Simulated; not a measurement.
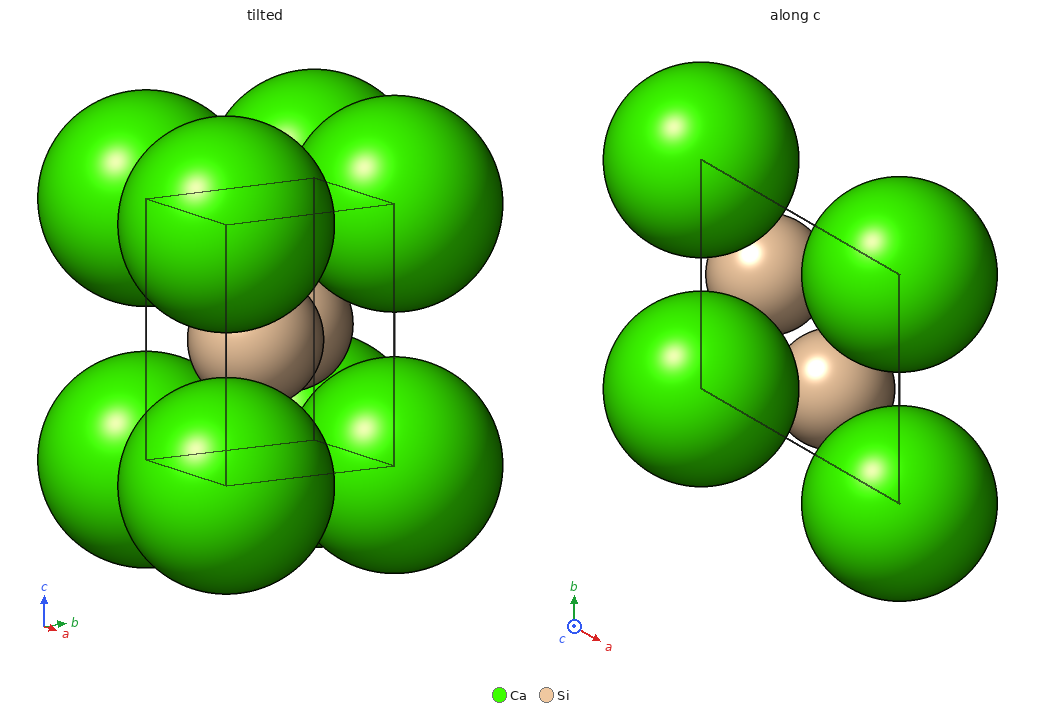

This space-filling model is shown slightly off an axis and along the c axis. One conventional unit cell is outlined, and atoms on its boundary appear in each equivalent place. Cell: a = 4.09 Å, b = 4.09 Å, c = 4.24 Å, α = 90.00°, β = 90.00°, γ = 120.00°.

Starting structure: a structure type filled with these elements by a generator (whether the compound takes this form wasn't checked). Earlier steps of the study, as a rule a relaxation of our own, may have changed the cell and positions, so they can lie some per cent off the listed ones. An electronic-structure calculation with the program was run on it.

**State composition, symmetry and coordination.**

The formula is CaSi2. Space group P6/mmm (No. 191), lattice primitive hexagonal. The prototype is AlB₂ type. The cell comprises 1 formula unit: 1 Ca, 2 Si. The coordination shell of Ca holds twelve Si at about 3.2 Å. The neighbours of Si are six Ca and three Si (about 3.2 Å to Ca, 2.4 Å to Si).

Run with an electronic-structure code, DFT PBE, scalar-relativistic, plane waves, PAW and these settings: E_cut = 420 eV, 10×10×8 k-mesh, Gaussian smearing of 0.05 eV, no spin polarisation.

**Metal or not?**

No gap: in this calculation bands cross the Fermi level.

**State the Bader charges by element.**

Ca +1.29 e; Si -0.65 e.

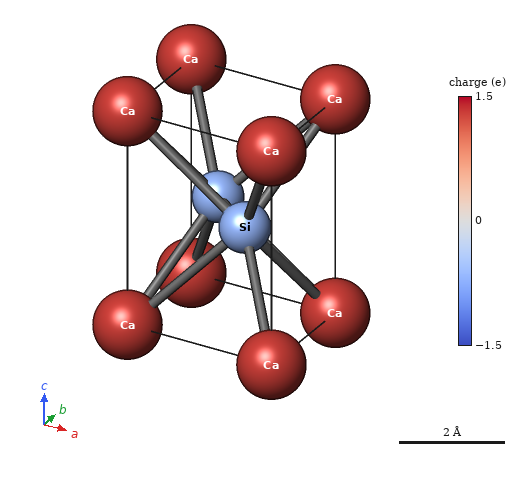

The atoms coloured by those charges. The run's cell of 3 atoms is drawn.

**Is the structure in equilibrium?**

Yes. All forces vanish to within 0.01 eV/Å. The pressure is 0.0 GPa, close to zero.

The PBE single point behind this (3 atoms in its input) took 12 s on 2 threads of Arm Neoverse V2, with a peak memory of 0.39 GiB. Command: `dft run input.yaml --threads 2 --pin off --max-ram 2662MiB --backend cpu --events-out ev --progress --plain --runs-dir out`. The host was shared, so the time is rough. The program was a development build.
